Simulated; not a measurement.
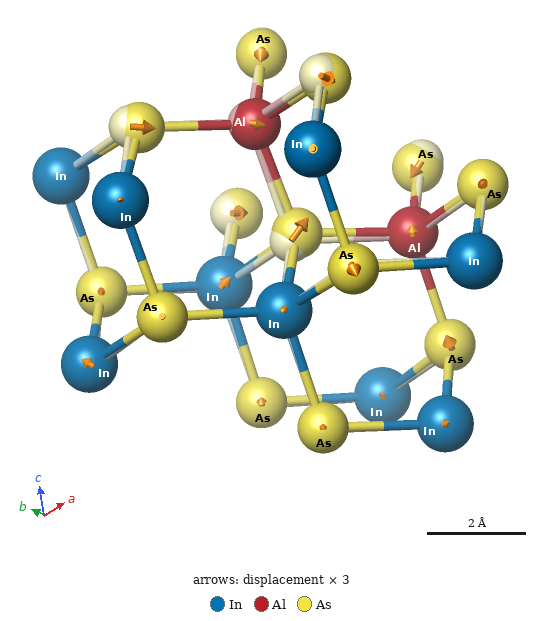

This is a relaxation of a crystal of In₅₂Al₁₂As₆₄ (a generated structure, set up in P1). The starting structure is drawn faded, the final one solid; orange arrows show the displacements, magnified 3 times.

A ball-and-stick model of the atoms within 5.0 Å of the atom that moves most (axes of the cell of the calculation (origin shifted)), seen slightly off an axis.

Method: DFT, PBEsol, PAW, plane waves. (plane-wave cutoff 420 eV; k-point mesh 1 × 1 × 1; mesh shifted by (0.5, 0.5, 0.5); no spin polarisation; cell relaxed at fixed shape; force threshold 0.03 eV/Å; at most 80 steps)

Describe the change and its energy.

Answer. Over 4 geometry steps the energy falls by 28.4 meV per atom. Largest force component: 1.4 eV/Å at the start, 0.019 eV/Å at the end. Pressure: 0.34 GPa at the start and 0.00 GPa at the end. The atom that moves furthest relative to the cell is an As atom (0.21 Å along [3 −2 2]). Largest moves by element: As 0.21 Å, Al 0.11 Å, In 0.11 Å. Cell: a = b = c 16.996 → 16.985 Å (−0.1 %). Volume −0.2 %. Near-neighbour distances that change, for instance: Al–As 2.632 → 2.478 Å, Al–As 2.601 → 2.462 Å, Al–As 2.606 → 2.480 Å, As–In 2.532 → 2.649 Å. Bond angles that change, for instance: In–As–In 111.0° → 106.0°, As–Al–As 108.0° → 111.9°, As–In–As 107.7° → 111.4°. The space group stays P1 (No. 1).

The run behind this (128 atoms in its input) took 18 s of wall time on one NVIDIA GB300 GPU, with 8 threads of Arm Neoverse V2. Command: `dft run in.yaml --threads 8 --pin off --max-ram 118750MiB --runs-dir r --events-out ev --progress --plain --backend cuda --devices 0,`. The host was shared with other jobs. The program was a development build.
